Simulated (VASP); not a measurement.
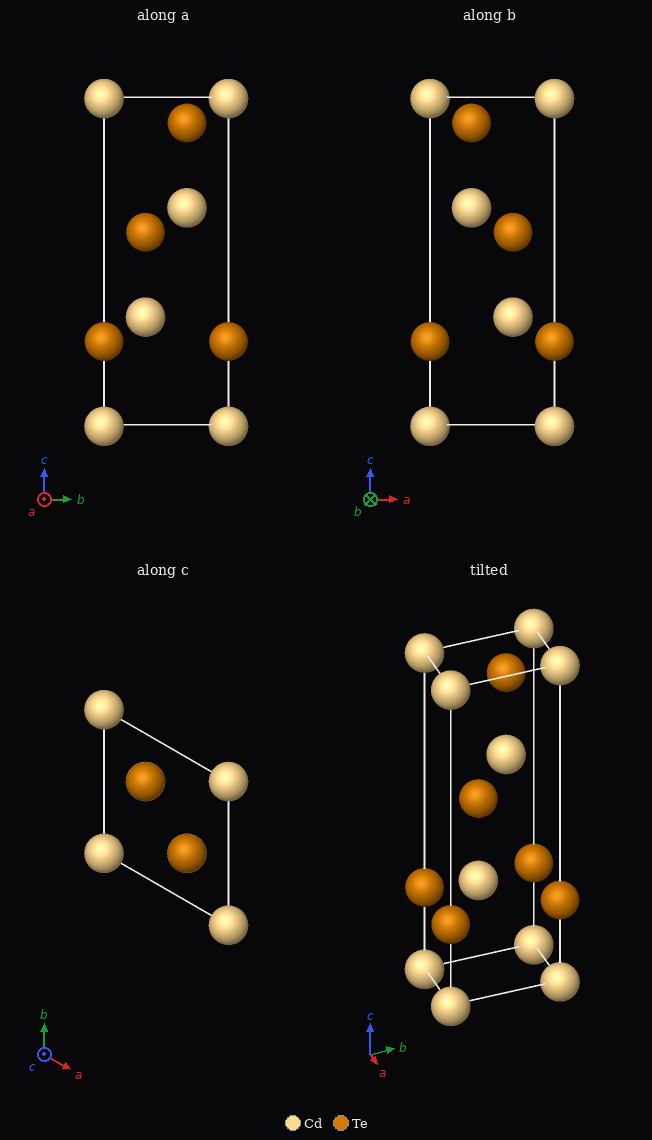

We look at a spheres-only model of the crystal along the a axis, along the b axis, along the c axis and slightly off an axis. One conventional unit cell is outlined, and atoms on its boundary appear in each equivalent place.

Lattice parameters: a = 4.824 Å, b = 4.824 Å, c = 11.002 Å, α = 90.00°, β = 90.00°, γ = 120.00°.

**Set out the cell and atoms as a table of Wyckoff sites, with free fractional coordinates to two decimals.**

Space group R3m:H (No. 160).
```csv
atom,site,x,y,z
Cd,3a,0.3333,0.6667,0.66
Te,3a,0.3333,0.6667,0.92
```

Provenance: a structure type filled with these elements by a generator (whether the compound takes this form wasn't checked). The cell was then strained or its atoms displaced on purpose. A calculation with VASP used it as input.

Timing: the r2SCAN single point behind this (2 atoms in its input) took 2.2 min of wall time on one MPI rank of Intel Xeon Platinum 8488C. The command was `mpirun -np 1 vasp_std`. The host was shared with other jobs.
